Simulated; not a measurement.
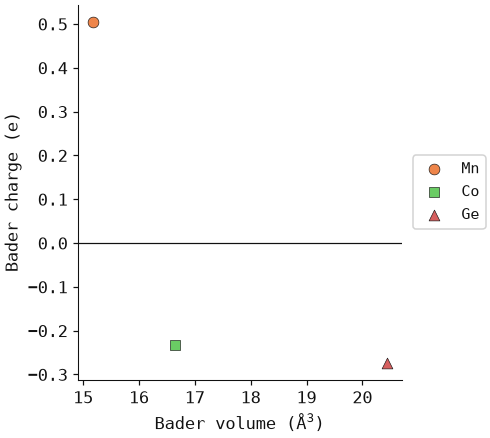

Bader charges of the atoms (positive: electrons lost), against the volumes of their basins.

The material is MnCoGe, space group Immm, 3 atoms in the cell.

Computed with an electronic-structure code: DFT PBE, scalar-relativistic, plane waves, PAW, spin-polarised, 14×14×14 k mesh, 420 eV cutoff.

Which way does charge flow, and how much?

Answer. The Bader charges are Mn +0.51 e, Co −0.23 e and Ge −0.27 e. Summed over the cell, Mn gives up most (0.5 e) and Ge takes most (0.3 e).

Which atoms take the most room?

Answer. Ge has the largest basins, 20.4 Å³ on average, and Mn the smallest, 15.2 Å³.

The structure is an invented one, so it need not be a known or stable phase.

The run behind this (3 atoms in its input, 2 SCF iterations) took 37 s of wall time on 4 threads of Intel Xeon at 2.6 GHz (Ice Lake), with a peak memory of 1.2 GiB. The host was shared with other jobs. The program was a development build.
